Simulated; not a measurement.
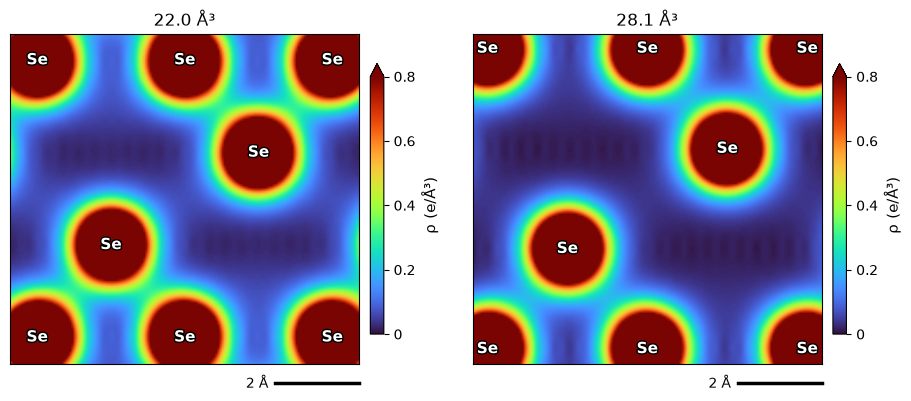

Se. The valence pseudo-density of cells scaled evenly to different volumes (given per atom above each panel), on the (110) plane of each (indices in the axes of the cell below), at one length scale and on one colour scale.

A generated structure, not necessarily the stable one.

Computed with DFT, BLYP, plane waves (420 eV) with PAW, scalar-relativistic.

Core electrons are frozen (PAW), and the valence fields are smoothed inside the atomic spheres.

The largest cell:

```
CELL_PARAMETERS angstrom
4.12699 0.00000 0.00000
-2.06350 3.57408 0.00000
0.00000 0.00000 7.60785
ATOMIC_POSITIONS crystal
Se 0.00000 0.00000 0.00000
Se 0.00000 0.00000 0.50000
Se 0.33333 0.66667 0.25000
Se 0.66667 0.33333 0.75000
```

| volume (Å³/atom) | Se–Se contact in the plane (Å) | ρ at its midpoint (e/Å³) | pressure (GPa) | 
| --- | --- | --- | --- |
| 22.04 | 2.813 | 0.301 | 8.9 | 
| 26.05 | 2.974 | ? | ? | 
| 28.05 | 3.049 | 0.202 | −4.6 | 

Question: Estimate the missing row, and compare with the calculation.

Answer: Over the known rows ln ρ falls by 1.69 per Å of Se–Se distance (the line through the two), which gives 0.229 e/Å³ at 2.974 Å; the calculation gives 0.229 e/Å³. For the pressure, a straight line in volume between the neighbouring rows gives −0.1 GPa; the calculation gives −2.0, lower because pressure rises ever faster on compression.

Run times: 3 timed runs behind this (BLYP equation of state; inputs of 4 atoms) took 2.2 to 2.8 s of wall time each, on 2 threads of Intel Xeon 6975P-C (Granite Rapids). The hosts were shared, so the times are rough. The program was a development build.
